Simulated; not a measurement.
MgO: band-structure calculation

MgO (F-43m, 2 atoms in the cell), computed with DFT, PBE, plane waves, PAW, no spin polarisation.

The structure was built on a prototype by a generator. The geometry comes from this level: r2SCAN (a point of a series of strains). It belongs to a series of runs on one base structure; here: hydrostatic strain -4.0%. Figures and captions count atoms from 1; the log counts them from 0 in places.

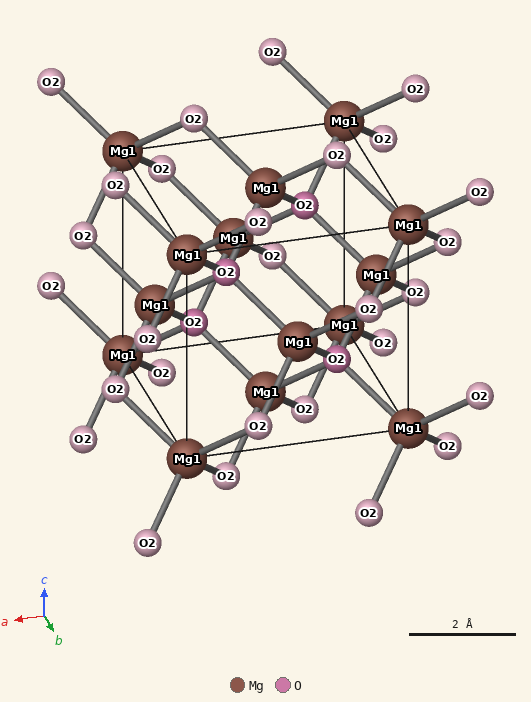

*The structure (ball-and-stick view of the cell 4 times as large as that of the calculation, set on its symmetry axes, seen at an oblique angle; neighbours outside the cell are drawn fainter; atoms are numbered from 1 in the order of the input).*

**Input**
```yaml
crystal:
  lattice:
    - [0.0, 2.1907254362, 2.1907254362]
    - [2.1907254362, 0.0, 2.1907254362]
    - [2.1907254362, 2.1907254362, 0.0]
  atoms:
    - { symbol: Mg, position: [0.0, 0.0, 0.0] }
    - { symbol: O, position: [0.25, 0.25, 0.25] }
kpoints:
  mp_grid: { grid: [10, 10, 10] }
  band_path:
    path:
      - [0.0, 0.0, 0.0]
      - [-0.5, -0.5, 0.0]
      - [-0.375, -0.375, 0.25]
      - [-0.375, 0.0, 0.375]
      - [0.0, 0.0, 0.5]
      - [-0.5, -0.25, 0.25]
      - [-0.083333, 0.0, 0.078125]
    npoints: 1
hamiltonian:
  xc: pbe
scf:
  occupations: { method: fermi_dirac, width: 0.02 }
  n_extra_bands: 4
output:
  forces: true
  stress: true
  eigenvalues: true
  write_density: true
  write_potential: true
  elf: true
  volumetric_format: npy
```

Machine: 2 threads of an x86-64 CPU, shared host.

Launched with:
```bash
dft run input.yaml --threads 2 --pin off --max-ram 2211MiB --backend cpu --events-out ev --progress --plain --runs-dir out
```

**Output**
```
scf.n_extra_bands = 4 over 8 filled bands (N_el = 16.0): the run solves 12 bands
Engine: dft, x86_64-unknown-linux-gnu
Pseudopotentials: kind: paw
Pseudopotential: Mg, paw, valence charge 10, recommended cutoff 420 eV (normal), Mg.paw
Pseudopotential: O, paw, valence charge 6, recommended cutoff 420 eV (normal), O.paw
Functional definition: PBE
  parameter kappa = 0.804
  parameter beta = 0.06672455060314922
  exchange = pbe_x(kappa = kappa, mu = beta*pi^2/3)
  correlation = pbe_c(beta = beta)
Crystal: 2 atoms, lattice volume = 21.028 Å³
Basis set: ecut = 420 eV, 411 PW (Γ), exchange–correlation on 48×48×48 points (8 copies of the dense FFT grid, shifted against one another)
Bands: 12, of which v1, the nominal top of the filled ones, is band 8 counted from 1 (7 counted from 0)
Symmetry: 24 space group operations
Space group: F-43m (ITA 216), of the structure as read, at distance tolerance 2.8e-5 Å
k-points: 47 of 1000 (time reversal used)
Non-local potential: Mg, projectors of the file, l = 0: 3, l = 1: 2, l = 2: 1
Non-local potential: O, projectors of the file, l = 0: 2, l = 1: 2, l = 2: 1
PAW form: soft (Blöchl's): semilocal exchange-correlation on the pseudo side does not see the compensation charge
PAW one-centre angular grid: Mg, 110 points (default); XC on 64 Gauss nodes
PAW one-centre angular grid: O, 110 points (default); XC on 64 Gauss nodes
Initial density: superposition of atomic densities (neutral atoms: chi_scale 0, normalization atom), corrected by the library's trained network
Initial wavefunctions: pseudopotential atomic-orbital guess
Functional: x = pbe(κ = 0.804, μ = 0.2195149727645171), c = pbe(β = 0.06672455060314922)
SCF iter   1: F=—  HF=-2493.706517 eV  |F-HF|=—  |Δ(HF+E_count)|=         —  Δρ=1.70e-3  dr2=4.96e-4  ethr=1.77e-3  ⟨swp⟩=6.1  Hψ=3439  notcnv=0
preconditioner: auto → none  [insulator: Δε(μ)=4.371 eV  Ē_g=17.941 eV  σ=0.020 eV  W_gap=1.00  n_scr=8 (ndim 8)  ℏωp=22.9 eV  f_vac=0.000  D(μ)=0.00/eV (n_scr^D=0)  ε∞_Penn≈2.6]
SCF iter   2: F=—  HF=-2493.706810 eV  |F-HF|=—  |Δ(HF+E_count)|=   2.93e-4  Δρ=6.57e-4  dr2=7.30e-5  ethr=3.10e-6  ⟨swp⟩=3.1  Hψ=1505  notcnv=0
SCF iter   3: F=—  HF=-2493.706825 eV  |F-HF|=—  |Δ(HF+E_count)|=   1.55e-5  Δρ=1.54e-4  dr2=2.69e-6  ethr=4.56e-7  ⟨swp⟩=2.9  Hψ=1093  notcnv=0
SCF iter   4: F=—  HF=-2493.706826 eV  |F-HF|=—  |Δ(HF+E_count)|=   1.86e-7  Δρ=3.88e-5  dr2=1.92e-7  ethr=1.68e-8  ⟨swp⟩=2.0  Hψ=849  notcnv=0
iter 5 did not close the SCF: its close was put off for the readings that it lacked (scf_convergence_deferred on its scf_iter line)
SCF iter   5: F=-2493.706826 eV  HF=-2493.706826 eV  |F-HF|=3.98e-9  |Δ(HF+E_count)|=   3.44e-7  Δρ=3.87e-6  dr2=1.24e-9  ethr=1.20e-9  ⟨swp⟩=2.0  Hψ=883  notcnv=0
SCF iter   6: F=-2493.706826 eV  HF=-2493.706826 eV  |F-HF|=1.50e-11  |Δ(HF+E_count)|=   3.34e-9  Δρ=3.74e-7  dr2=1.65e-11  ethr=7.75e-12  ⟨swp⟩=4.4  Hψ=2658  notcnv=0
SCF 1 converged in 6 iterations: F = -2493.706826 eV  dr2 = 1.65e-11
  greatest PAW one-centre occupation: 1.000 electrons in one spin orbital (limit 2), on the Mg atom at site 0 (counted from 0), in its partial waves of l = 0
```

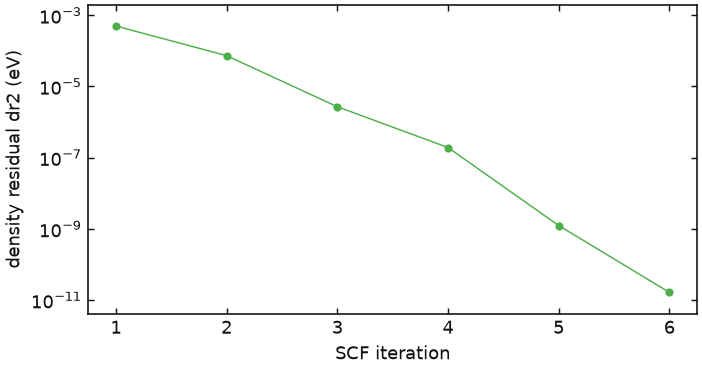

*Convergence of the self-consistent field: density residual dr2 against the SCF iteration.*

The residual falls at every step.

```
NSCF: frozen V_eff on 7 k-points
SCF converged after 6 iterations
Free energy (F): -2493.706826 eV
Harris-Foulkes:  -2493.706826 eV  (|F-HF|=1.50e-11)
Internal energy: -2493.706826 eV  (E = F + TS)
E sigma→0 (E₀):  -2493.706826 eV
Fermi energy:    8.095447 eV
--- Per-component energies (eV) ---
  E_band       = -312.945064
  E_kinetic    = 257.631545
  E_local      = -1795.942125  (includes V_loc(G=0)·N_el)
  E_nonlocal   = 143.401310
  E_hartree    = 639.054078
  E_xc         = -105.618774
  E_vxc        = -135.330025  (∫ρ·V_xc dr)
  E_paw        = -449.466873  (= ΣΔE_a)
  E_vpaw       = -60.816287  (= ΣTr[D̂ρ^β])
  E_aug_tail   = 0.002503  (compensation charges beyond the density's cutoff)
  E_ewald      = -1182.768490
  E_smearing   = -0.000000  (= −TS)
  E_closure    = 0.000000  (closes the sum)
  Σ components = -2493.706826   (vs F -2493.706826, Δ=0.00e0)
--- Forces (eV/Å), atoms counted from 1 ---
  atom   1  Mg     0.00000000    -0.00000000    -0.00000000
  atom   2  O     -0.00000000     0.00000000     0.00000000
  max |Σ_I F_I| component: 2.17e-16 eV/Å
--- Stress (GPa, compression-positive) ---
       24.017504       0.000000      -0.000000
       -0.000000      24.017504       0.000000
       -0.000000       0.000000      24.017504
  P = ⅓ Tr σ = 24.0175 GPa (240.175 kbar)
--- Band table (eV; the first three rows and the last of 47) ---
  k-point 0: bands = ["-65.1234", "-31.8590", "-31.8590", "-31.8590", "-10.4065", "5.8657", "5.8657", "5.8657", "10.2577", "24.0889", "24.0889", "24.0889"]
  k-point 1: bands = ["-65.1229", "-31.8661", "-31.8600", "-31.8600", "-10.3275", "5.3675", "5.8482", "5.8482", "10.8297", "23.1046", "24.0394", "24.0394"]
  k-point 2: bands = ["-65.1214", "-31.8845", "-31.8624", "-31.8624", "-10.1146", "4.3716", "5.8023", "5.8023", "12.0391", "21.1907", "23.2914", "23.2914"]
  k-point 46: bands = ["-65.1155", "-31.9198", "-31.8957", "-31.8840", "-9.2366", "3.6709", "4.3452", "4.7696", "13.8201", "18.2135", "21.4054", "21.5986"]
```

**File bands.tsv**
```
# k_distance	band_0	band_1	band_2	band_3	band_4	band_5	band_6	band_7	band_8	band_9	band_10	band_11
# fermi_ev = 8.095447
# lock_threshold_ev = 1e-6
# [0, 0, 0] at k_distance = 0.000000
# [-0.5, -0.5, 0] at k_distance = 1.434042
# [-0.375, -0.375, 0.25] at k_distance = 1.941053
# [-0.375, 0, 0.375] at k_distance = 2.819221
# [0, 0, 0.5] at k_distance = 3.697388
# [-0.5, -0.25, 0.25] at k_distance = 4.711409
# [-0.083333, 0, 0.078125] at k_distance = 6.008239
# levels_relative_to = fermi_ev
# free_energy_ev = -2493.706826
# largest_residual_norms_ev = 2.223e-4 3.220e-4 2.596e-4 3.522e-4 1.781e-3 1.949e-3 9.873e-4 1.385e-3 1.050e-3 5.028e-4 8.036e-4 1.043e-3
0.000000	-73.218895	-39.954476	-39.954476	-39.954476	-18.501977	-2.229713	-2.229713	-2.229713	2.162243	15.993408	15.993408	15.993408
1.434042	-73.210990	-40.027327	-39.979135	-39.979135	-17.338683	-5.021148	-3.005816	-3.005816	4.350226	10.010372	13.751607	15.985019
1.941053	-73.211154	-40.017018	-39.992013	-39.974281	-17.356336	-4.544304	-3.996129	-2.802479	5.666812	9.825209	12.982317	14.994417
2.819221	-73.211154	-40.017018	-39.992013	-39.974281	-17.356336	-4.544304	-3.996129	-2.802479	5.666812	9.825209	12.982317	14.994417
3.697388	-73.212950	-40.027529	-39.964296	-39.964296	-17.604265	-5.584330	-2.410593	-2.410593	7.457151	8.448055	13.366442	13.366442
4.711409	-73.210985	-40.013149	-39.993250	-39.979518	-17.331315	-4.239017	-3.951189	-3.356853	5.900073	10.129019	13.035400	13.483328
6.008239	-73.217927	-39.965544	-39.957639	-39.955446	-18.366811	-2.981836	-2.342629	-2.226581	3.088512	14.629699	15.300007	16.158897
```

**File rho_z.tsv**
```
# z_ang	rho[e/angstrom^3]
# format = dft-planar-average/11
# lattice	0.000000000	2.190725436	2.190725436
# lattice	2.190725436	0.000000000	2.190725436
# lattice	2.190725436	2.190725436	0.000000000
# sites	2
# site	12	0.000000000	0.000000000	0.000000000
# site	8	1.095362718	1.095362718	1.095362718
0.000000	1.805426e0
0.129090	1.778580e0
0.258179	1.585147e0
0.387269	1.340946e0
0.516359	1.143770e0
0.645449	1.025323e0
0.774538	9.553894e-1
0.903628	8.833297e-1
1.032718	7.784123e-1
1.161808	6.422844e-1
1.290897	4.978222e-1
1.419987	3.704985e-1
1.549077	2.734949e-1
1.678167	2.050117e-1
1.807256	1.575349e-1
1.936346	1.262764e-1
2.065436	1.092951e-1
2.194525	1.081873e-1
2.323615	1.381443e-1
2.452705	2.374877e-1
2.581795	4.545411e-1
2.710884	8.053515e-1
2.839974	1.231793e0
2.969064	1.607493e0
```

**File v_z.tsv**
```
# z_ang	v_es[eV]	v_tot[eV]
# format = dft-planar-average/11
# xc	pbe
# density_cutoff_ev	1680
# datasets	Mg=:simpson_from_first_knot:soft	O=:simpson_from_first_knot:soft
# lattice	0.000000000	2.190725436	2.190725436
# lattice	2.190725436	0.000000000	2.190725436
# lattice	2.190725436	2.190725436	0.000000000
# sites	2
# site	12	0.000000000	0.000000000	0.000000000
# site	8	1.095362718	1.095362718	1.095362718
0.000000	-3.783685e0	-1.501823e1
0.129090	-4.547401e0	-1.636082e1
0.258179	-4.624567e0	-1.687967e1
0.387269	-4.022293e0	-1.653353e1
0.516359	-2.970482e0	-1.555770e1
0.645449	-1.660315e0	-1.412259e1
0.774538	-2.163143e-1	-1.237994e1
0.903628	1.294599e0	-1.048675e1
1.032718	2.890889e0	-8.439823e0
1.161808	4.561075e0	-6.255073e0
1.290897	6.240866e0	-4.028127e0
1.419987	7.851758e0	-1.806943e0
1.549077	9.173369e0	1.663379e-1
1.678167	9.748881e0	1.344020e0
1.807256	9.567183e0	1.706451e0
1.936346	9.088144e0	1.685507e0
2.065436	8.395050e0	1.280700e0
2.194525	7.429523e0	4.264349e-1
2.323615	6.108359e0	-1.024913e0
2.452705	4.398246e0	-3.219421e0
2.581795	2.405565e0	-5.933249e0
2.710884	3.639647e-1	-8.729087e0
2.839974	-1.413418e0	-1.125618e1
2.969064	-2.713674e0	-1.328639e1
```

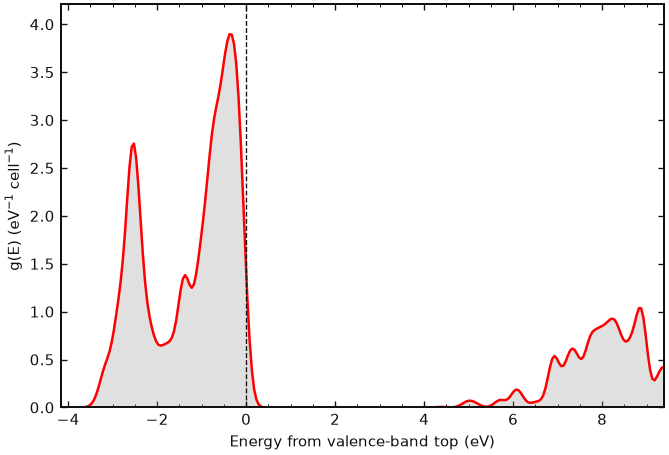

*Density of states (the curve is built from the levels of the k mesh with Gaussians 0.3 eV wide, which also blur the band edges), with energies from the valence-band top.*

There is a gap of 4.39 eV on the k-point mesh. Small ripples come from the finite k-point mesh.

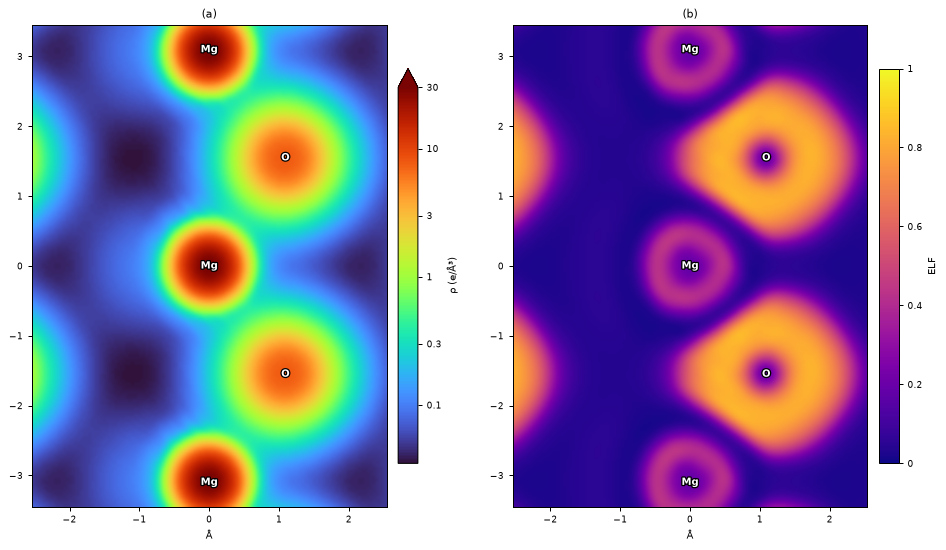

*(a) valence electron density; (b) ELF on the (011) plane of the conventional cell.*

The section cuts through Mg and O sites. Mg–O (1.90 Å): ρ is about 0.53 e/Å³ halfway; the ELF is about 0.35 at the midpoint. Away from the nuclei the density in this plane falls to 0.04 e/Å³ at its lowest. In a PAW calculation such maps are meaningful between the atoms, not at the nuclei.

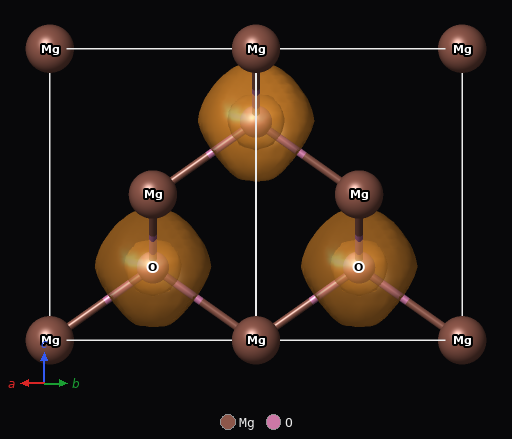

*Isosurface of the electron localisation function at 0.75 (orange), seen along [110]. Core shells and regions of very low density are left out. Sticks mark near contacts. The outline is the cell set on symmetry axes.*

Along the contacts the grid gives the following. Mg–O (1.90 Å): the ELF is about 0.35 at the midpoint.

**Results in brief**

- outcome: converged
- space group (tolerance 0.01 Å): F-43m (216)
- electrons treated: 16
- free energy: −2493.7068 eV
- Fermi energy: 8.095 eV
- gap on the k-point mesh: 4.39 eV
- pressure: 24.02 GPa
- largest force (length of the vector): under 0.001 eV/Å
- wall time: 1.4 s (CPU time 1.9 s)
- peak memory: 0.33 GiB

**Remarks**

The cell is under a pressure of 24 GPa at this level, so it is not at its volume of zero pressure.
